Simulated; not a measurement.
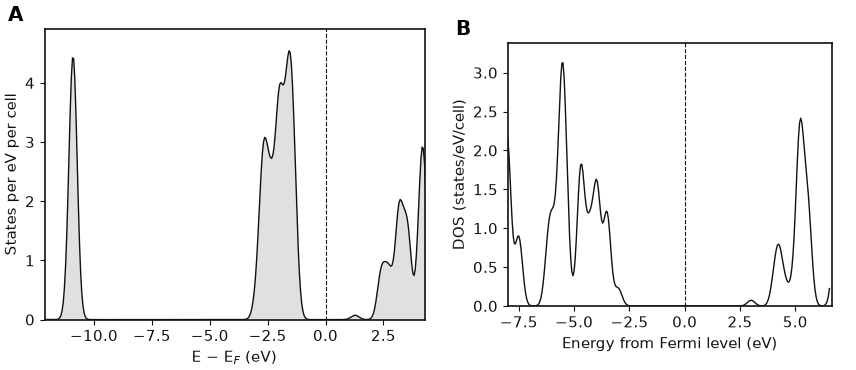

Two computed total densities of states (energies from the Fermi level, put mid-gap where there is a gap; curves built from the levels of the k mesh are broadened by Gaussians of 0.3 to 0.4 eV).

**Match each plot to its system.**
1. CdTe, space group F-43m, 2 atoms in the cell, zincblende type; LC-wPBE, the program
2. Na2Te, space group Fm-3m (No. 225), 3 atoms in the cell, antifluorite type, hydrostatic strain +4.1%; HSE06, the program

A is 2 (Na2Te: gap 2.6 eV, 3 atoms in the cell); B is 1 (CdTe: gap 6.0 eV, 2 atoms in the cell).

Run times: of two timed runs behind this, the shorter needed 11 s of wall time and the longer 43 s, on 4 threads of Arm Neoverse V2 (where recorded). Some shared hosts; development build.
